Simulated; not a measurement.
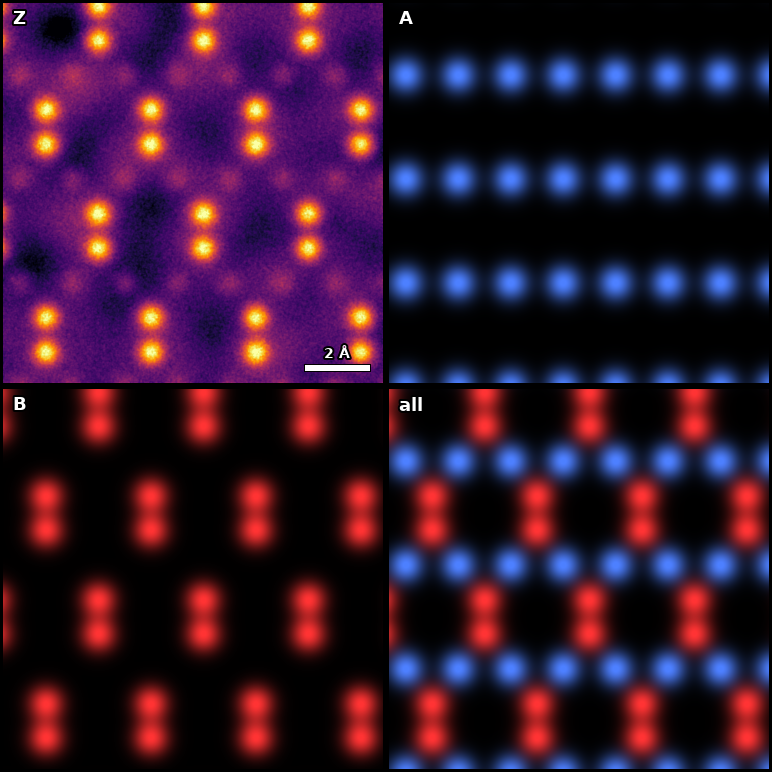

CdS (P6_3/mmc, No. 194) along [101]. Panel Z: Simulation: incoherent imaging, intensity Z^1.7 per atom, probe width 0.60 Å, thin sample. The probe carries 25 % of its weight in a tail 2.5 times as wide. The display is stretched by a gamma of 0.65; percentages refer to the linear signal. Shot noise and the speckle of an amorphous layer were added. The other panels are simulated element maps (the number of atoms of one element along the beam, blurred by 0.9 Å; each on its own scale, no channelling); the last overlays them. Atomic positions: coordinates from a relaxation with DFT PBE, scalar-relativistic, plane waves, PAW; the starting structure was generated, so it need not be a known form of this composition.

```cif
data_structure
_symmetry_space_group_name_H-M 'P 1'
_symmetry_Int_Tables_number 1
_cell_length_a 3.7877
_cell_length_b 3.7877
_cell_length_c 6.8328
_cell_angle_alpha 90.000
_cell_angle_beta 90.000
_cell_angle_gamma 120.000
_cell_volume 84.89
loop_
_atom_site_label
_atom_site_type_symbol
_atom_site_fract_x
_atom_site_fract_y
_atom_site_fract_z
_atom_site_occupancy
Cd1 Cd 0.33333 0.66667 0.75000 1
Cd2 Cd 0.66667 0.33333 0.25000 1
S1 S 0.00000 0.00000 0.00000 1
S2 S 0.00000 0.00000 0.50000 1
```

**Which element does each lettered map show?**

A: S, B: Cd. The projected cell (3.31 × 3.67 Å, 117°) holds 4 columns: 2 of Cd and 2 of S. No column is shared by two of the mapped elements.

The PBE cell relaxation behind this (4 atoms in its input) took 24 s of wall time on one thread of Arm Neoverse V1, with a peak memory of 0.47 GiB. Command: `dft run input.yaml --threads 1 --pin off --max-ram 2048MiB --backend cpu --events-out ev --progress --plain --runs-dir out`. The host was shared, and the program was a development build.
